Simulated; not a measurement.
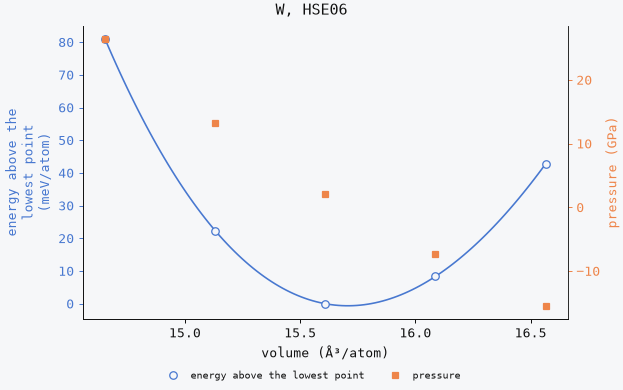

Calculation (development build): equation of state of a cubic crystal from periodic Kohn-Sham density functional theory without spin, third-order Birch-Murnaghan fit to the free energies; pressure corrected for the finite basis. Level: HSE06.

| setting | value |
| --- | --- |
| structure type | bcc |
| atoms in cell | 1 |
| space group number | 229 |
| lattice centring | body-centred primitive |
| k mesh | 6×6×6 |
| occupation method | Fermi–Dirac |
| occupation width | 0.1 eV |
| wave cutoff | 760 eV |
| datasets | hand-made PAW |
| density tolerance | 1e-10 eV |
| bands | 18 |
| density cutoff ratio | 4 |
| search for lower states | default |
| exchange singularity | regularized |

Figure. Energy above the lowest point and pressure against volume for W, space group Im-3m (No. 229) (one of a set of cubic test structures, which need not be the stable phase).

A third-order Birch–Murnaghan fit gives V0 = 15.71 Å³/atom, B0 = 326 GPa and B′ = 4.4. The energy above the lowest point is 81.0 meV/atom at volume 14.65 Å³/atom and 42.7 meV/atom at 16.56 Å³/atom; the lowest computed point is at volume 15.61 Å³/atom (0.0 meV/atom), and no other minimum shows among the points. The pressure falls from 26.4 GPa at volume 14.65 Å³/atom to −15.4 GPa at 16.56 Å³/atom, and changes sign near 15.71 Å³/atom.

Caveats: coarse k-mesh, values are not converged in k.
